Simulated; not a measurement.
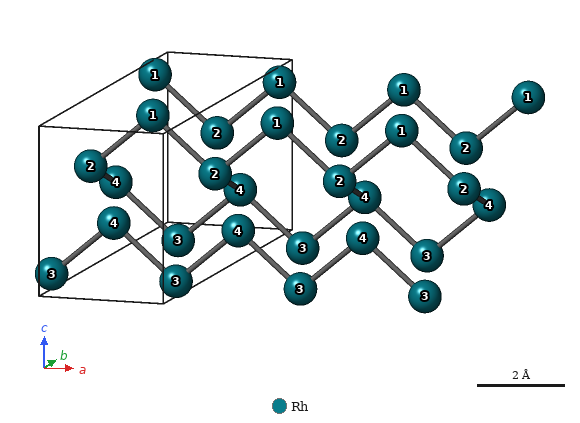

Starting structure of solid Rh (built on the black phosphorus_64 type) (coarse preliminary run). A ball-and-stick model of the conventional cell (2 times the calculation's cell), repeated 3 × 1 × 1 with one cell outlined, seen slightly off an axis. Lengths and directions refer to the drawn axes.

Case: black phosphorus type (Cmce, No. 64).

These are results of DFT PBEsol, scalar-relativistic, plane waves, PAW, not measurements.

The input:
```yaml
crystal:
  lattice:
    - [1.5086482983, -4.7857423362, 0.0]
    - [1.5086482983, 4.7857423362, 0.0]
    - [0.0, 0.0, 3.9926764633]
  atoms:
    - { symbol: Rh, position: [0.098, 0.902, 0.91] }
    - { symbol: Rh, position: [0.598, 0.402, 0.59] }
    - { symbol: Rh, position: [0.902, 0.098, 0.09] }
    - { symbol: Rh, position: [0.402, 0.598, 0.41] }
basis:
  ecutwfc: 420
kpoints:
  mp_grid: { grid: [6, 6, 4] }
hamiltonian:
  xc: pbesol
scf:
  occupations: { method: gaussian, width: 0.1 }
  lower_state_search: "off"
output:
  forces: true
  stress: true
  eigenvalues: true
relax:
  adjacent_minimum: "off"
  f_tol: 0.04
  max_steps: 70
  cell: { stress_tol: 0.4 }
```

Q: Predict the outcome.

A: The energy falls by 15.300 eV per cell of the calculation in 8 accepted moves (10 points after the start). The largest force component goes from 13 to 0.0096 eV/Å. Pressure: 144.74 GPa at the start and 0.09 GPa at the end. The SCF was repeated twice at an unchanged geometry on a basis and grid sized afresh for the cell, which shifted the energy by 8.4 meV per cell of the calculation at most. The largest moves relative to the cell, 0.50 Å, are those of Rh1, Rh2, Rh3 and Rh4. Rh3 goes along [0 1 −3]. The volume changes by −1.2 %, with a 3.017 → 2.658 Å (−11.9 %), b 9.571 → 9.528 Å (−0.5 %), c 3.993 → 4.498 Å (+12.7 %). Near-neighbour distances that change, for instance: Rh1–Rh3 3.355 → 2.672 Å, Rh1–Rh2 1.977 → 2.612 Å, Rh1–Rh2 (another image) 3.106 → 2.612 Å, Rh1–Rh3 (another image) 2.009 → 2.445 Å. New bonds form: Rh1–Rh3 (3.36 → 2.67 Å), Rh2–Rh4 (3.36 → 2.67 Å). Among the angles between lasting bonds that change: Rh2–Rh1–Rh2 99.5° → 61.2°, Rh2–Rh1–Rh3 103.4° → 90.0°. The space group (tolerance 0.01 Å) goes from Cmce (No. 64) to Fmmm (No. 69). The run took of the order of 50 core-seconds on a shared host.

Step by step:

| step | E − E(0), meV/atom | largest force component, eV/Å | pressure, GPa | volume, Å³/atom | note |
| --- | --- | --- | --- | --- | --- |
| 0 | 0.00 | 13.2855 | 144.74 | 14.414 |  |
| 1 | -2793.11 | 4.7289 | 20.45 | 16.023 |  |
| 2 | -3477.97 | 2.4991 | 5.28 | 14.740 |  |
| 3 | -3697.18 | 0.6895 | 8.17 | 14.010 |  |
| 4 | -3804.34 | 0.3682 | 2.84 | 14.109 |  |
| 5 | -3821.20 | 0.1114 | 0.25 | 14.219 |  |
| 6 | -3822.74 | 0.0273 | 0.00 | 14.228 |  |
| 7 | -3822.84 | 0.0003 | 0.05 | 14.225 |  |
| 8 | -3824.95 | 0.0003 | 0.29 | 14.225 | same geometry, new basis |
| 9 | -3825.03 | 0.0096 | 0.09 | 14.236 |  |
| 10 | -3825.04 | 0.0096 | 0.09 | 14.236 | same geometry, new basis |

The structure at the end:

```
CELL_PARAMETERS angstrom
1.32876 -4.76387 0.00000
1.32876 4.76387 0.00000
0.00000 0.00000 4.49794
ATOMIC_POSITIONS crystal
Rh 0.12833 0.87167 0.00000
Rh 0.62833 0.37167 0.50000
Rh 0.87167 0.12833 0.00000
Rh 0.37167 0.62833 0.50000
```

After the run, drawn alike:

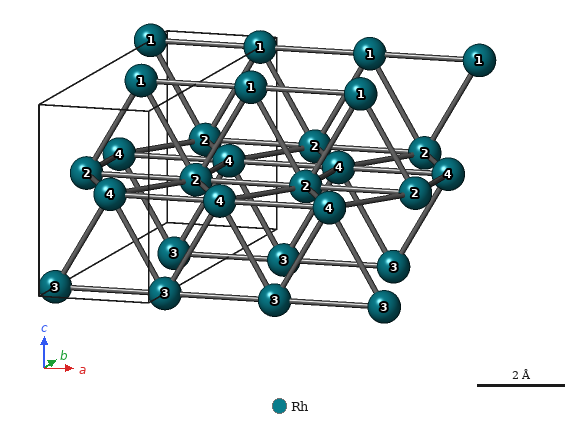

Limits of the set-up: the k-point mesh is coarse for a cell with partly filled bands.
